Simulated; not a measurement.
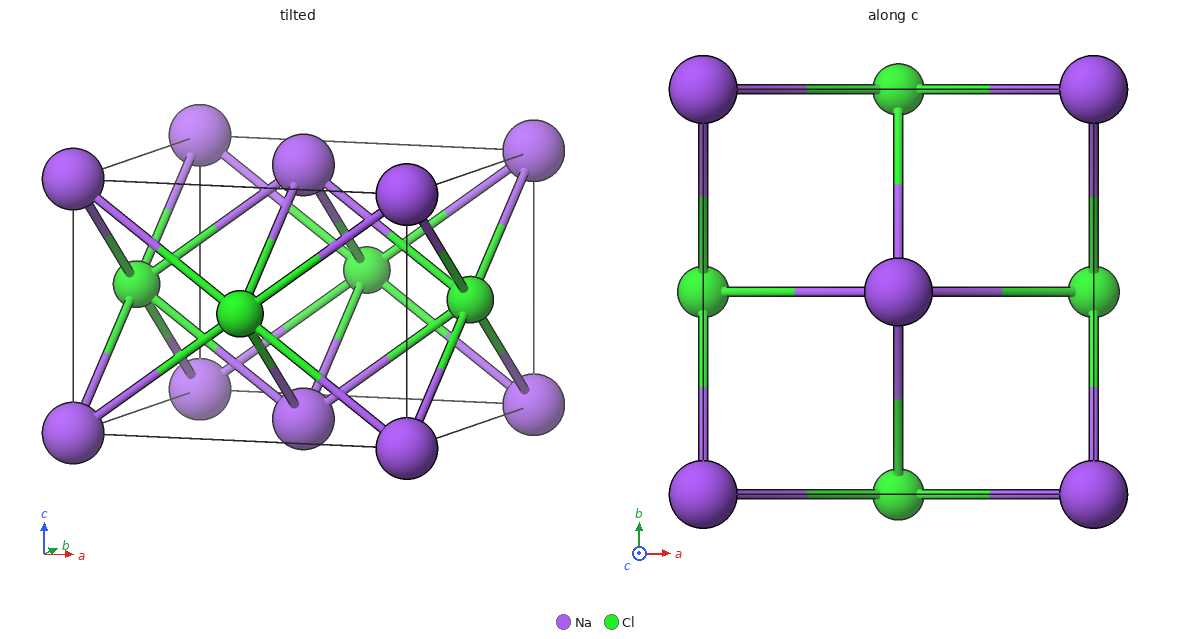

A ball-and-stick rendering, viewed slightly off an axis and along the c axis. The wireframe shows the conventional unit cell.

NaCl, space group Cmmm (No. 65), a = 4.803 Å, b = 4.982 Å, c = 3.460 Å, α = 90.00°, β = 90.00°, γ = 90.00°. Origin of the cell: a structure type filled with these elements by a generator (whether the compound takes this form wasn't checked). The cell was then strained or its atoms displaced on purpose. It was run through an electronic-structure code as a DFT input.

This one geometry was computed with an electronic-structure code (DFT, plane waves, PAW) at three levels of theory: r2SCAN, HSE06 and PBE. It was relaxed with r2SCAN and then strained.

How does the band gap change with the level of theory?

PBE: a gap of 4.11 eV, indirect; r2SCAN: a gap of 4.92 eV, indirect; HSE06: a gap of 5.44 eV, indirect.

Collect the results in a table.

| level | cutoff (eV) | k-mesh of the run's cell | gap (eV) | pressure (GPa) |
| --- | --- | --- | --- | --- |
| r2SCAN | 500 | 8×8×8 | 4.92 | 0.1 |
| HSE06 | 420 | 6×6×6 | 5.44 | 0.6 |
| PBE | 420 | 8×8×8 | 4.11 | 1.2 |

Gaps are taken on the k-mesh, the band path or extra points of each run.

Wall times with 2 atoms in the input: PBE single point, 1.4 s; r2SCAN single point, 3 s; HSE06 single point, 24 s. They ran on 4 threads of AMD EPYC 7R43 (Zen 3). The times give a sense of scale, and aren't a controlled comparison. The hosts were shared, so the times are rough. The program was a development build.
